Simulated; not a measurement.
**PtS2: band-structure calculation (part 2 of 2)**

The same run, continued: PtS2 (R-3m, 3 atoms in the cell); DFT, HSE06, plane waves, PAW, no spin polarisation; cutoff 420 eV, 6×6×6 k-mesh, fixed occupations. The structure was built on a prototype by a generator. The geometry comes from this level: r2scan-rvv10 (a point of a series of strains). It belongs to a series of runs on one base structure; here: epitaxial_xy strain +1.5%.

Geometry of the input (Å; fractional positions):
```
1.7904  1.0337  5.4490
-1.7904  1.0337  5.4490
0.0000  -2.0674  5.4490
Pt 0.0000  0.0000  0.0000
S  0.2590  0.2590  0.2590
S  0.7410  0.7410  0.7410
```

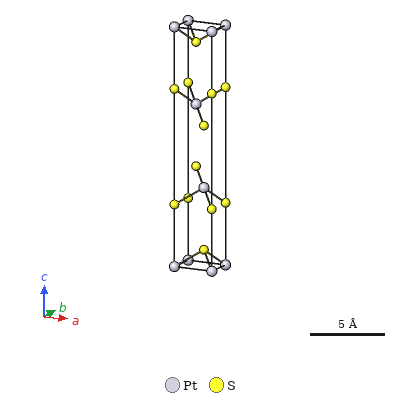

*The structure (ball-and-stick view of the cell 3 times as large as that of the calculation, set on its symmetry axes, seen slightly off an axis).*

```
hybrid outer 2: dexx = +1.463e-6 eV, tail = 3.54e-8 eV, Δε = 2.17e-3 eV (about 5.86e-5 eV left of the loop's levels), ΔF = 1.07e-3 eV/Å (tail 4.08e-4)
NSCF: frozen V_eff on 11 k-points
hybrid SCF converged: 2 outer / 14 inner (+4 warm-up), last move |dexx| = 1.46e-6 eV, tail = 3.54e-8 eV
Stability not checked: this state was not tested for a lower state beside it, because the functional holds exact exchange (a hybrid, or Hartree-Fock), whose exchange loop this test does not read (fock_operator; see scf.lower_state_search)
Free energy (F): -14331.481187 eV
Frozen-core exchange: fock
Harris-Foulkes:  -14331.481187 eV  (|F-HF|=7.28e-12)
Internal energy: -14331.481187 eV  (E = F + TS)
E sigma→0 (E₀):  -14331.481187 eV
Fermi energy:    8.515595 eV
--- Per-component energies (eV) ---
  E_band       = -417.932315
  E_kinetic    = 847.719851
  E_local      = -3401.538243  (includes V_loc(G=0)·N_el)
  E_nonlocal   = 255.962904
  E_hartree    = 1355.893837
  E_xc         = -363.762281
  E_vxc        = -379.239980  (∫ρ·V_xc dr)
  E_exx        = -86.048905  (= α·E_x^exact, valence–valence)
  E_paw        = -10661.680331  (= ΣΔE_a)
  E_vpaw       = -280.527370  (= ΣTr[D̂ρ^β])
  E_aug_tail   = 0.000191  (compensation charges beyond the density's cutoff)
  E_ewald      = -2275.813720
  E_core_change = -2.214490  (= ΣΔE_core)
  E_smearing   = -0.000000  (= −TS)
  E_closure    = 0.000000  (closes the sum)
  Σ components = -14331.481187   (vs F -14331.481187, Δ=0.00e0)
--- Forces (eV/Å), atoms counted from 1 ---
  atom   1  Pt     0.00000000     0.00000000     0.00000000
  atom   2  S      0.00000000    -0.00000000     0.37995755
  atom   3  S      0.00000000     0.00000000    -0.37995755
  max |Σ_I F_I| component: 2.31e-18 eV/Å
--- Stress (GPa, compression-positive) ---
       -4.339959      -0.000000      -0.000000
       -0.000000      -4.339959       0.000000
       -0.000000       0.000000      -0.206305
  P = ⅓ Tr σ = -2.9621 GPa (-29.621 kbar)
--- Band table (eV; the first three rows and the last of 32) ---
  k-point 0: bands = ["-94.8807", "-47.7843", "-47.7843", "-47.6599", "-7.5783", "-4.7667", "1.5663", "1.7827", "1.7827", "4.3851", "4.3851", "6.5572", "7.7856", "7.7856", "8.5156", "11.9521", "11.9521", "14.6505", "15.0347"]
  k-point 1: bands = ["-94.8806", "-47.7886", "-47.7851", "-47.6586", "-7.2077", "-4.9210", "1.8007", "2.0232", "2.0871", "3.9492", "4.1659", "5.9238", "7.4320", "7.7556", "8.4792", "10.7923", "11.5743", "15.6057", "16.2802"]
  k-point 2: bands = ["-94.8805", "-47.7973", "-47.7868", "-47.6561", "-6.3174", "-5.1957", "1.7118", "2.4002", "2.9371", "3.2369", "4.2350", "5.3631", "6.3889", "6.9372", "7.3999", "10.8117", "11.4725", "15.2294", "17.0821"]
  k-point 31: bands = ["-94.8806", "-47.7844", "-47.7844", "-47.6598", "-7.3765", "-5.2270", "1.8026", "1.8026", "2.4985", "4.3943", "4.3943", "6.4370", "7.1984", "7.6163", "7.6163", "12.1077", "12.1077", "15.1482", "16.7262"]
```

### File rho_z.tsv
```
# z_ang	rho[e/angstrom^3]
# format = dft-planar-average/11
# lattice	1.790380213	1.033676498	5.448951603
# lattice	-1.790380213	1.033676498	5.448951603
# lattice	0.000000000	-2.067352996	5.448951603
# sites	3
# site	78	0.000000000	0.000000000	0.000000000
# site	16	0.000000000	0.000000000	4.233896296
# site	16	0.000000000	0.000000000	12.112958513
0.000000	9.583610e-1
0.242831	9.353710e-1
0.485663	8.645971e-1
0.728494	7.494771e-1
0.971325	6.101447e-1
1.214157	4.771768e-1
1.456988	3.750573e-1
1.699819	3.116602e-1
1.942651	2.781286e-1
2.185482	2.600827e-1
2.428313	2.486871e-1
2.671145	2.411735e-1
2.913976	2.382919e-1
3.156807	2.411735e-1
3.399639	2.486871e-1
3.642470	2.600827e-1
3.885301	2.781286e-1
4.128133	3.116602e-1
4.370964	3.750573e-1
4.613795	4.771768e-1
4.856626	6.101447e-1
5.099458	7.494771e-1
5.342289	8.645971e-1
5.585120	9.353710e-1
```

### File v_z.tsv
```
# z_ang	v_es[eV]	v_tot[eV]
# format = dft-planar-average/11
# xc	hse06
# density_cutoff_ev	1680
# datasets	Pt=:simpson_from_first_knot:soft:fock:shift=0	S=:simpson_from_first_knot:soft:fock:shift=0
# lattice	1.790380213	1.033676498	5.448951603
# lattice	-1.790380213	1.033676498	5.448951603
# lattice	0.000000000	-2.067352996	5.448951603
# sites	3
# site	78	0.000000000	0.000000000	0.000000000
# site	16	0.000000000	0.000000000	4.233896296
# site	16	0.000000000	0.000000000	12.112958513
0.000000	9.386984e-1	-8.866580e0
0.242831	9.277602e-1	-8.826813e0
0.485663	1.050265e0	-8.553933e0
0.728494	1.563952e0	-7.821205e0
0.971325	2.536881e0	-6.579848e0
1.214157	3.821117e0	-4.977005e0
1.456988	5.156670e0	-3.291241e0
1.699819	6.296050e0	-1.793455e0
1.942651	7.142572e0	-6.140786e-1
2.185482	7.836358e0	3.498327e-1
2.428313	8.542409e0	1.226045e0
2.671145	9.174588e0	1.940995e0
2.913976	9.440423e0	2.234459e0
3.156807	9.174588e0	1.940995e0
3.399639	8.542409e0	1.226045e0
3.642470	7.836358e0	3.498327e-1
3.885301	7.142572e0	-6.140786e-1
4.128133	6.296050e0	-1.793455e0
4.370964	5.156670e0	-3.291241e0
4.613795	3.821117e0	-4.977005e0
4.856626	2.536881e0	-6.579848e0
5.099458	1.563952e0	-7.821205e0
5.342289	1.050265e0	-8.553933e0
5.585120	9.277602e-1	-8.826813e0
```

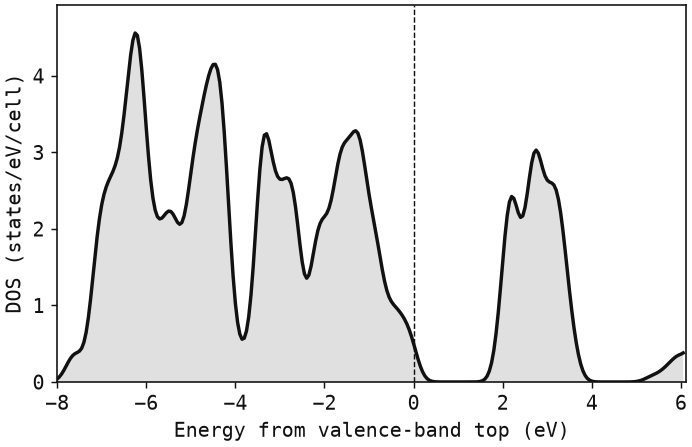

*Density of states (the curve is built from the levels of the k mesh with Gaussians 0.4 eV wide, which also blur the band edges), with energies from the valence-band top.*

There is a gap of 1.96 eV on the k-point mesh. Small ripples come from the finite k-point mesh.

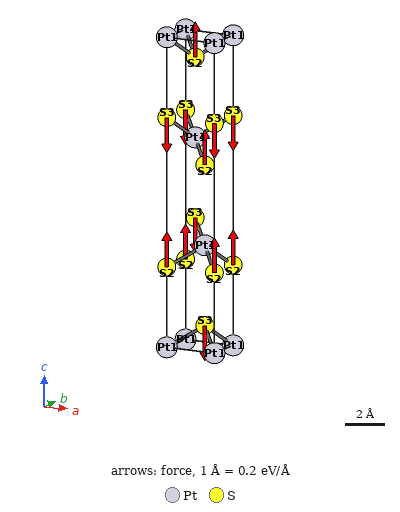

*Forces on the atoms as red arrows (ball-and-stick view of the cell 3 times as large as that of the calculation, set on its symmetry axes, seen slightly off an axis; atoms are numbered from 1 in the order of the input).*

The largest act on S2, S3 (0.38 eV/Å). The geometry is not a stationary point of this energy.

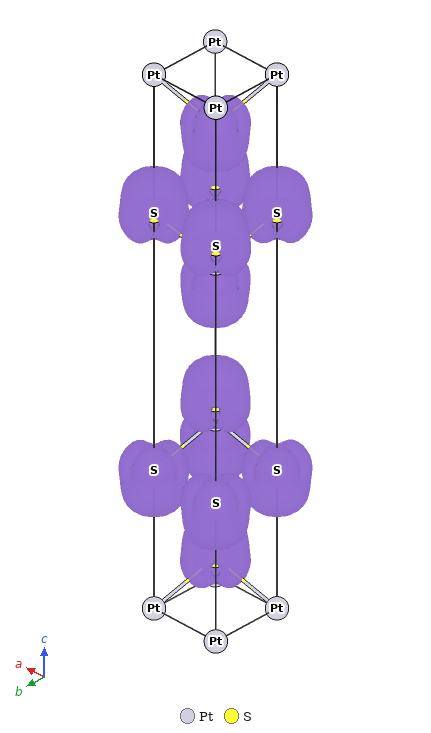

*Isosurface of the electron localisation function at 0.75 (purple), seen at an oblique angle. Core shells and regions of very low density are left out. Sticks mark near contacts. The outline is the cell set on symmetry axes.*

Profiles from the grid: Pt–S (2.40 Å): the ELF is about 0.50 at the midpoint. The plotted fields are those of the smooth pseudo-waves, so they aren't physical inside the PAW spheres.

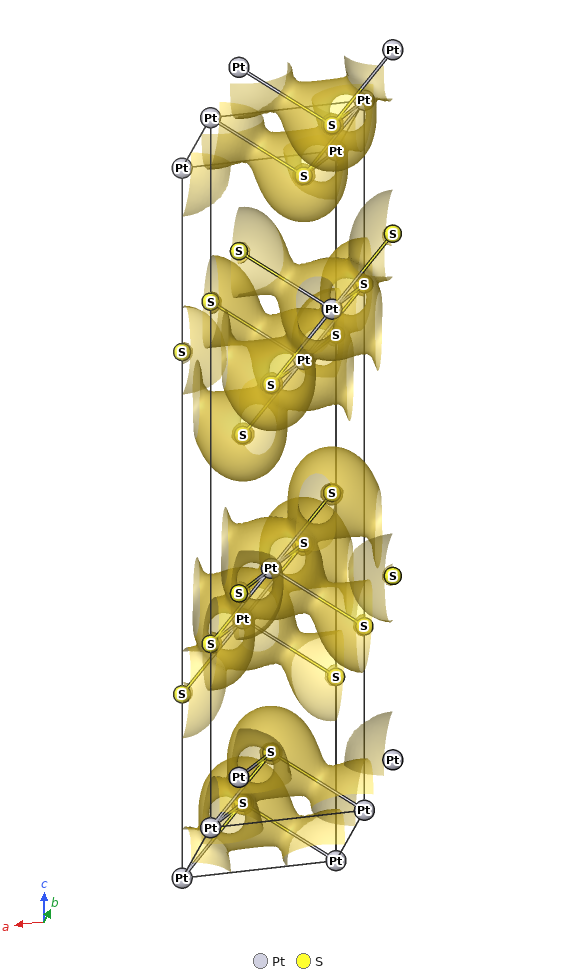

*Isosurface of the valence charge density (pseudo) at 0.5 e/Å³ (yellow), seen at an oblique angle. Sticks mark near contacts. The outline is the cell set on symmetry axes.*

At this value the density is joined into sheets; it holds about 75 % of the electrons treated as valence (semicore included). On the grid the lowest density along these lines, outside the cores, is 0.67 e/Å³ (Pt–S, 2.40 Å).

### Summary

| quantity | value |
| --- | --- |
| outcome | converged |
| space group (tolerance 0.01 Å) | R-3m (166) |
| electrons treated | 30 |
| free energy | −14331.4812 eV |
| Fermi energy | 8.516 eV |
| gap on the k-point mesh | 1.96 eV |
| pressure | −2.96 GPa |
| largest force (length of the vector) | 0.380 eV/Å |
| wall time | 1.8 min (CPU time 6.6 min) |
| peak memory | 2.1 GiB |

Warnings of the run: the exchange loop's threshold is looser than advised for the stress; the SCF threshold is looser than advised for the printed stress. Spin–orbit coupling is left out, which matters for Pt.
